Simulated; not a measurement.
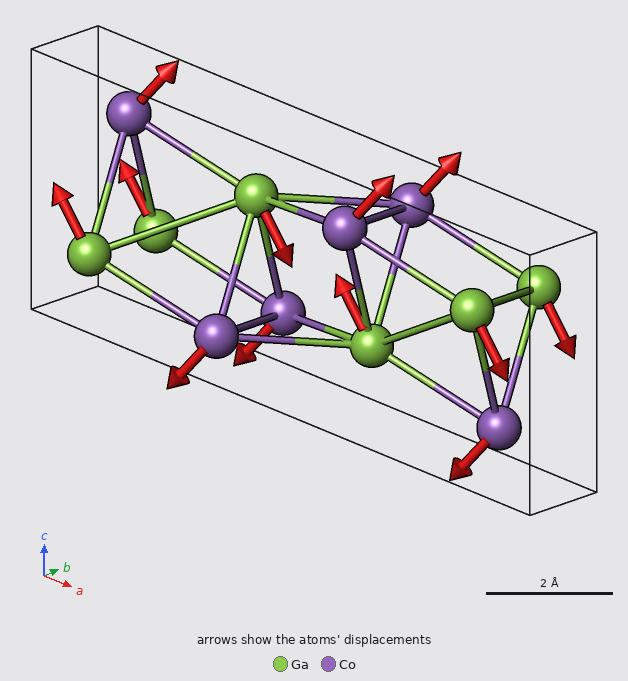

Normal modes of crystalline GaCo (a generated structure), space group C2/m (No. 12), at the zone centre. The optical levels lie at 108, 120, 134, 172, 182, 185, 254, 263, 267 cm⁻¹. One mode is drawn. The red arrows give the relative displacements of the atoms. A ball-and-stick model of the conventional cell (2 times the calculation's cell), seen slightly off an axis. Lengths and directions refer to the drawn axes.

The calculation used DFT PBE, scalar-relativistic, plane waves, PAW. (plane-wave cutoff 420 eV; k-point mesh 18 × 18 × 12; occupations gaussian; smearing width 0.2 eV; collinear spin)

The frequencies depend somewhat on the k-mesh and the smearing.

> Which of these frequencies is the drawn mode's?

The level at 108 cm⁻¹. This is the A_g mode, the lowest optical level, Raman-active by symmetry. Atoms of one kind move against one another, with no net shift of any sublattice; the kinetic energy is shared as Ga 56 %, Co 44 %.

Run time: the run behind this (3 SCF iterations) took 20 min of wall time on 4 threads of Intel Xeon 6975P-C (Granite Rapids), with a peak memory of 6.4 GiB. The host was shared, and the program was a development build.
